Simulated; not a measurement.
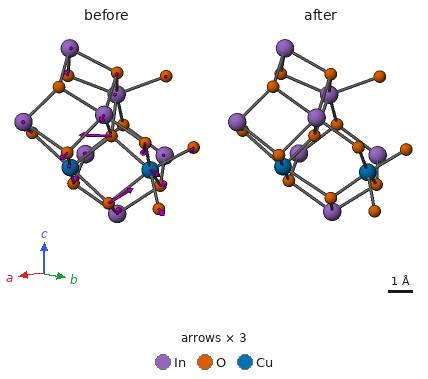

The structure of a defect cell of composition In₃₀O₄₈Cu₂ before (left) and after (right) a relaxation, at one scale. The purple arrows give the displacements, magnified 3 times.

The picture is a ball-and-stick view of the atoms within 4.2 Å of the atom that moves most (axes of the cell of the calculation (origin shifted)), seen from a free direction.

Computed with an electronic-structure code, DFT, PBEsol, PAW, plane waves. Set-up: plane-wave cutoff 420 eV; k-point mesh 1 × 1 × 1; mesh shifted by (0.25, 0.25, 0.25); no spin polarisation; atoms relaxed in a fixed cell; force threshold 0.03 eV/Å; at most 80 steps.

What changed between the two?

The atom that moves furthest is an O atom (0.48 Å along [2 −3 0]). By element the largest moves are O 0.48 Å, In 0.20 Å, Cu 0.19 Å. The cell stays as it was. Among the contacts that change: Cu–O 2.216 → 2.771 Å, Cu–O 2.275 → 1.903 Å, Cu–O 2.184 → 1.859 Å, Cu–O 2.156 → 1.882 Å. Bond angles that change, for instance: In–O–Cu 123.5° → 141.2°, O–Cu–O 112.9° → 102.5°, O–Cu–O 165.9° → 174.6°. After 8 geometry steps the energy has fallen by 1.953 eV per cell of the calculation. The largest force component goes from 1.5 to 0.013 eV/Å.

Timing: the PBEsol relaxation behind this (80 atoms in its input) took 8.7 s of wall time on one NVIDIA GB200 GPU, with 8 threads of Arm Neoverse V2. The command was `dft run in.yaml --threads 8 --pin off --max-ram 118750MiB --runs-dir r --events-out ev --progress --plain --backend cuda --devices 0, --max-vram 170GiB`. The host was shared with other jobs. The program was a development build.
